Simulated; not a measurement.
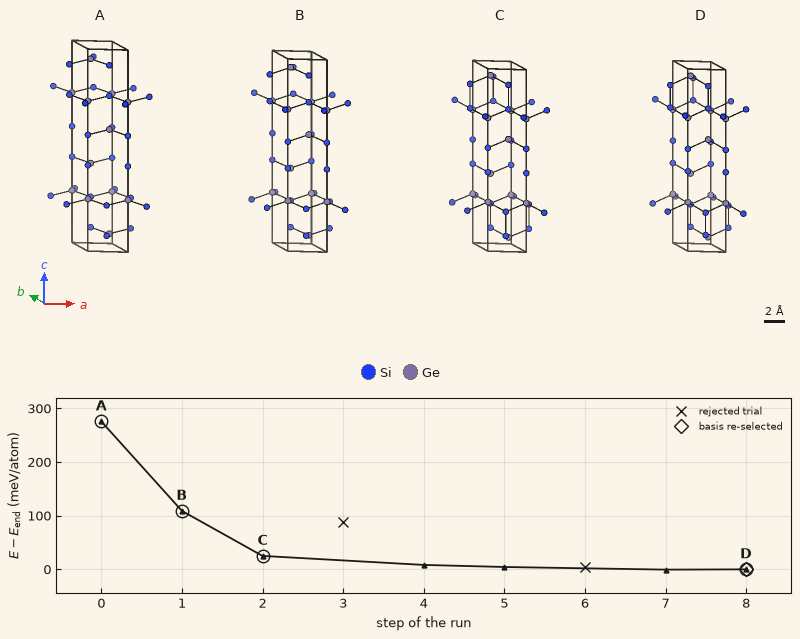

Frames of a relaxation of solid SiGe (a generated structure, set up in R-3m) (coarse preliminary run), marked on the history of the run. The picture is a ball-and-stick view of the conventional cell (3 times the calculation's cell), seen slightly off an axis. Lengths and directions refer to the drawn axes.

These are results of DFT PBE+D3(BJ), scalar-relativistic, plane waves, PAW, not measurements. Settings: plane-wave cutoff 420 eV; k-point mesh 6 × 6 × 6; occupations gaussian; smearing width 0.1 eV; no spin polarisation; cell and atoms relaxed; force threshold 0.04 eV/Å; at most 70 steps.

**Describe the path.**

Over 5 accepted moves (8 points after the start) the energy falls by 276 meV per atom. The largest force component goes from 0.78 to 0.034 eV/Å. Pressure: −6.64 GPa at the start and 0.17 GPa at the end. The line search rejected the trial steps at points 3, 6 of the run, counted from 0. At 1 point the geometry stayed and the basis and grid were re-selected for the new cell (energy shift of 0.5 meV per atom at most each time). The largest moves relative to the cell, 0.27 Å, are those of Si atoms. By element the largest moves are Si 0.27 Å, Ge 0.19 Å. The volume changes by −19.4 %, with a = b 4.173 → 3.945 Å (−5.5 %), c 21.512 → 19.392 Å (−9.9 %). Some distances before and after: Si–Si 3.240 → 2.379 Å, Ge–Si 2.434 → 2.406 Å. New near contacts form, among them: Si–Si (3.24 → 2.38 Å). Bond angles that change, for instance: Ge–Si–Ge 118.0° → 110.1°, Si–Ge–Si 118.0° → 110.1°. The space group stays R-3m (No. 166). Cost: 77 s on 1 thread of Arm Neoverse N1 (shared host), peak memory 0.39 GiB. Energy changes below include the shifts from bases selected anew. From step 0 to 1: Si atoms move most (0.12 Å), volume −9.6 %, energy −167 meV per atom. From step 1 to 2: Ge atoms move most (0.14 Å), volume −8.1 %, energy −84.0 meV per atom. From step 2 to 8: Si atoms move most (0.10 Å), volume −2.9 %, energy −25.1 meV per atom.
